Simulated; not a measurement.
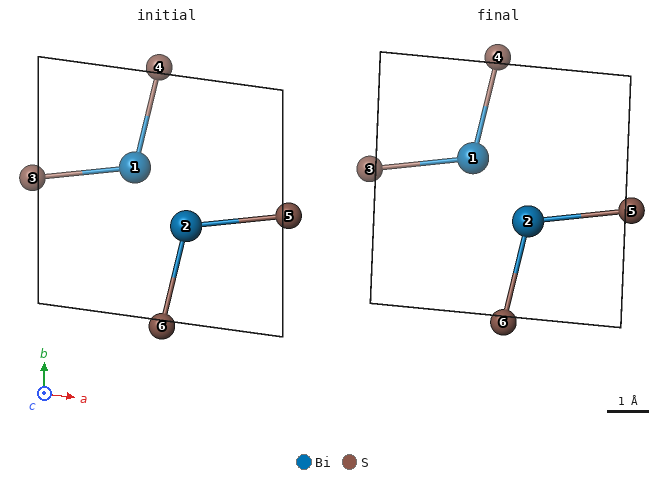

The structure of crystalline BiS$_{2}$ (built on the random type) before (left) and after (right) a relaxation, at one scale.

A ball-and-stick model of the cell of the calculation, seen along the c axis.

Case: random cell with space group Cmcm (No. 63).

All numbers below come from DFT PBE, scalar-relativistic, plane waves, PAW.

The input:
```yaml
crystal:
  lattice:
    - [3.99856157, -4.5863623833, 0.0]
    - [3.99856157, 4.5863623833, 0.0]
    - [0.0, 0.0, 5.1626009464]
  atoms:
    - { symbol: Bi, position: [0.3952333333, 0.6047666667, 0.25] }
    - { symbol: Bi, position: [0.6047666667, 0.3952333333, 0.75] }
    - { symbol: S, position: [0.9760419245, 0.5054683637, 0.25] }
    - { symbol: S, position: [0.4945316363, 0.0239580755, 0.25] }
    - { symbol: S, position: [0.0239580755, 0.4945316363, 0.75] }
    - { symbol: S, position: [0.5054683637, 0.9760419245, 0.75] }
basis:
  ecutwfc: 420
kpoints:
  mp_grid: { grid: [6, 6, 8] }
hamiltonian:
  xc: pbe
scf:
  occupations: { method: gaussian, width: 0.1 }
output:
  forces: true
  stress: true
  eigenvalues: true
relax:
  adjacent_minimum: "off"
  f_tol: 0.01
  max_steps: 80
  cell: { stress_tol: 0.05 }
```

Command:
```bash
dft run input.yaml --threads 1 --pin off --max-ram 2560MiB --backend cpu --events-out ev --progress --plain --runs-dir out
```

What changed between the two?

Answer. The largest moves relative to the cell, 0.17 Å, are those of S3, S4, S5 and S6. S3 goes along +b. Largest moves by element: S 0.17 Å, Bi 0.09 Å. The volume changes by +1.1 %, with a = b 6.085 → 6.206 Å (+2.0 %), c 5.163 → 4.976 Å (−3.6 %), γ 97.8° → 93.3°. Some distances before and after: Bi1–S3 2.540 → 2.563 Å. The space group stays Cmcm (No. 63). Over 7 accepted moves (9 points after the start) the energy falls by 34.7 meV per atom. Largest force component: 0.23 eV/Å at the start, 0.0089 eV/Å at the end. Pressure: 0.22 GPa at the start and −0.02 GPa at the end. The line search rejected the trial step at point 2 of the run, counted from 0. The SCF was repeated once at an unchanged geometry on a basis and grid sized afresh for the cell, which shifted the energy by 0.1 meV per atom at most.

Limits of the set-up: layers or molecules are held without a dispersion correction, so any spacing between them is unreliable.

The PBE cell relaxation behind this (6 atoms in its input) took 4.3 min on one thread of Arm Neoverse V2, with a peak memory of 0.61 GiB. The host was shared, so the time is rough. The program was a development build.
